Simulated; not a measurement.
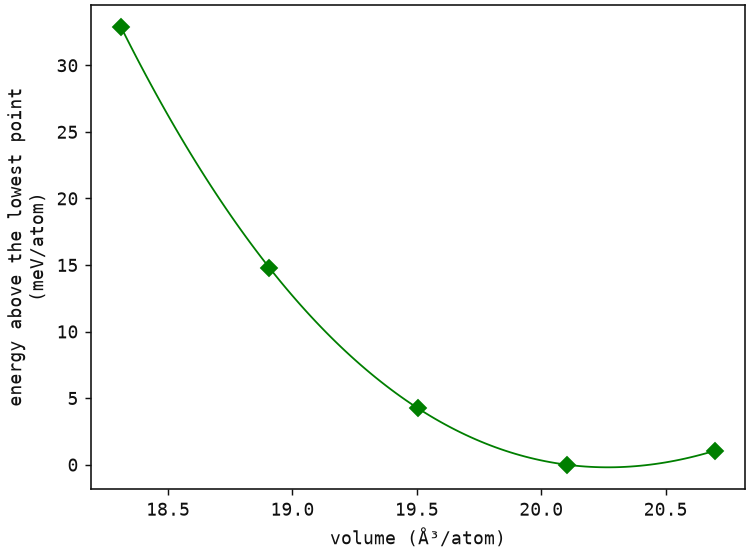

The plot gives the computed energy above the lowest point against volume for CuCl, space group F-43m (No. 216) (one of a set of cubic test structures, which need not be the stable phase).

Method: equation of state of a cubic crystal from periodic Kohn-Sham density functional theory without spin, third-order Birch-Murnaghan fit to the free energies; pressure corrected for the finite basis (development build). Level: HSE06.

- structure type: zinc blende
- atoms in cell: 2
- space group number: 216
- lattice centring: face-centred primitive
- k mesh: 4×4×4
- occupation method: Fermi–Dirac
- occupation width: 0.05 eV
- wave cutoff: 700 eV
- datasets: hard PAW
- density tolerance: 1e-10 eV
- bands: 17
- density cutoff ratio: 4
- search for lower states: default
- exchange singularity: regularized

From this curve and the settings, what does the calculation give for the pressure at the same points?

The pressure falls from 6.004 GPa at volume 18.31 Å³/atom to −0.910 GPa at 20.70 Å³/atom, and changes sign near 20.28 Å³/atom.

```json
{"volume (Å³/atom)": "18.31", "pressure (GPa)": "6.004"}
{"volume (Å³/atom)": "18.91", "pressure (GPa)": "3.782"}
{"volume (Å³/atom)": "19.50", "pressure (GPa)": "1.929"}
{"volume (Å³/atom)": "20.10", "pressure (GPa)": "0.380"}
{"volume (Å³/atom)": "20.70", "pressure (GPa)": "-0.910"}
```

Limits of the calculation: modest k-mesh, values are not fully converged in k; pseudopotentials made with PBE, not this functional.
